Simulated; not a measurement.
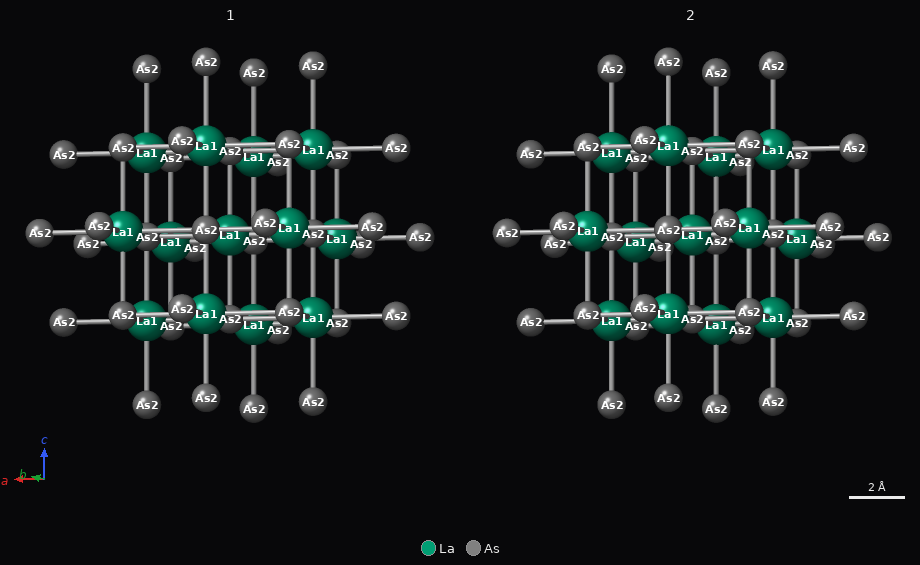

Two geometries of crystalline LaAs (built on the rocksalt type): one is the relaxed structure, the other was perturbed away from it. The picture is a ball-and-stick view of the conventional cell (4 times the calculation's cell), seen from a free direction. Lengths and directions refer to the drawn axes.

Theory: DFT PBE, spin-orbit coupling, plane waves, PAW. Set-up: plane-wave cutoff 420 eV; k-point mesh 10 × 10 × 10; occupations gaussian; smearing width 0.05 eV; spin-orbit.

Which is the distorted one, and what does the distortion cost?

Structure 1 is the perturbed one. The cell is strained by +3.0 % along a and none across it (volume +2.9 %), the atoms keeping their fractional coordinates. No relaxation follows. Energy change: +10.9 meV per atom. Pressure: −0.1 GPa before, −1.7 GPa after. The principal stresses (compression positive) are −3.7 GPa along a and −0.7 GPa across it. All forces vanish by symmetry. Some distances before and after: As–La 3.098 → 3.097 to 3.189 Å. The space group (tolerance 0.01 Å) goes from Fm-3m (No. 225) to I4/mmm (No. 139).

Time and hardware: of two timed runs behind this (PBE single point with spin-orbit coupling; inputs of 2 atoms), the shorter took 9.8 s of wall time and the longer 21 s, on 4 threads of AMD EPYC (Zen 3). The hosts were shared, and the program was a development build.
